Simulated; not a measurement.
Input of the run:

```
crystal:
  lattice:
    - [-0.1305099322, 2.8136019827, 2.8136019827]
    - [2.8136019827, -0.1305099322, 2.8136019827]
    - [2.8136019827, 2.8136019827, -0.1305099322]
  atoms:
    - { symbol: Mg, position: [-0.0041468711, -0.0041468711, -0.0041468711] }
    - { symbol: S, position: [0.2541468711, 0.2541468711, 0.2541468711] }
kpoints:
  mp_grid: { grid: [8, 8, 8] }
  band_path:
    path:
      - [0.0, 0.0, 0.0]
      - [-0.5, -0.5, 0.0]
      - [-0.375, -0.375, 0.25]
      - [-0.375, 0.0, 0.375]
      - [0.0, 0.0, 0.5]
      - [-0.5, -0.25, 0.25]
    npoints: 1
hamiltonian:
  xc: r2scan
scf:
  occupations: { method: fixed }
  n_extra_bands: 4
output:
  forces: true
  stress: true
  eigenvalues: true
```

Run as:
```bash
dft run input.yaml --threads 2 --pin off --max-ram 20275MiB --backend cpu --events-out ev --progress --plain --runs-dir out
```

What does the calculation give for the electronic structure?

There is a gap; over the k points computed it is 3.59 eV (direct among those points). The upper group of valence states starts about 3.3 eV under the valence-band top (which lies at −1.8 eV on this axis), with a gap beneath it; it holds about 6 electrons a cell.

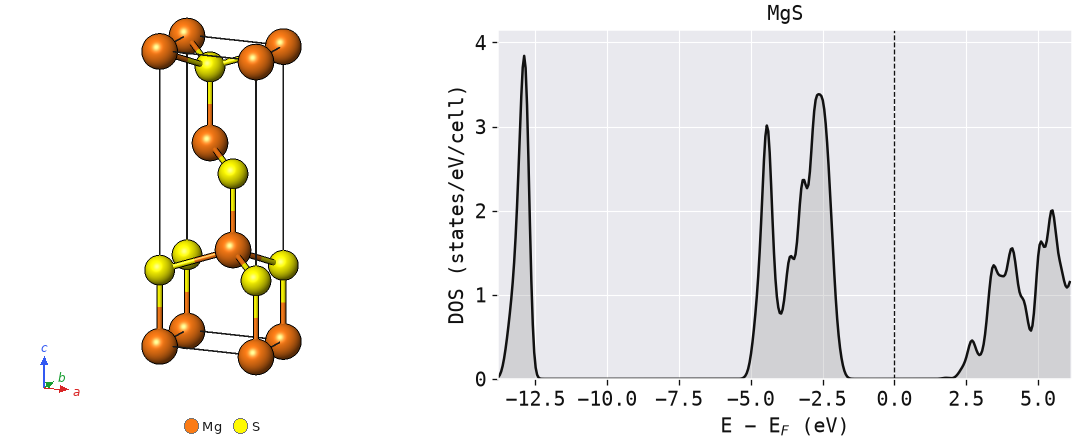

Density of states, beside the structure. Energies are counted from the Fermi level, put mid-gap where there is a gap. The curve is built from the levels of the k mesh with Gaussians 0.3 eV wide, which also blur the band edges.

The r2SCAN single point behind this (2 atoms in its input) took 3.3 s on 2 threads of AMD EPYC 7R13 (Zen 3), with a peak memory of 0.68 GiB. The host was shared with other jobs. The program was a development build.
